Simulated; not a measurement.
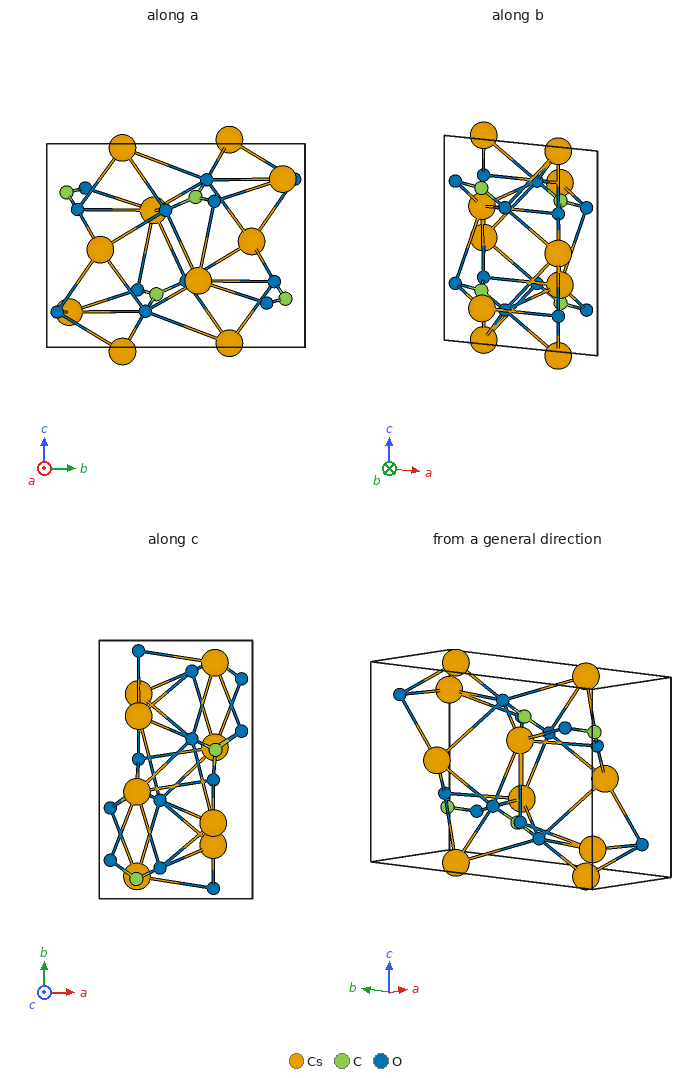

Ball-and-stick representation of a periodic structure, projected along the a axis, along the b axis, along the c axis and from a general direction. The conventional unit cell is drawn as a box.

Pairs joined by sticks: C–O up to 1.65 Å, Cs–O up to 3.81 Å (cut-off distances).

Question: What composition does the cell have?

Answer: Cs2CO3. The cell holds 8 Cs, 4 C, 12 O, counting shared atoms by their share.

Question: To which lattice type does it belong?

Answer: Primitive monoclinic.

Question: What does the coordination shell of C look like?

Answer: Three O in a trigonal planar arrangement.

Question: Describe the bonded network.

Answer: With all bonds counted the structure is a three-dimensional framework. Leaving out the bonds to Cs, what remains is separate CO3 groups.

Starting structure: a structure as deposited in the Crystallography Open Database. Earlier steps of the study may have refined or changed the cell and positions. It went into a calculation with the program.

Timing: the run behind this (24 atoms in its input) needed 2.3 min of wall time on one thread of Arm Neoverse V2. Launch command: `dft run input.yaml --threads 1 --pin off --max-ram 3072MiB --backend cpu --events-out ev --progress --plain --runs-dir out`. The host was shared, so the time is rough. The program was a development build.
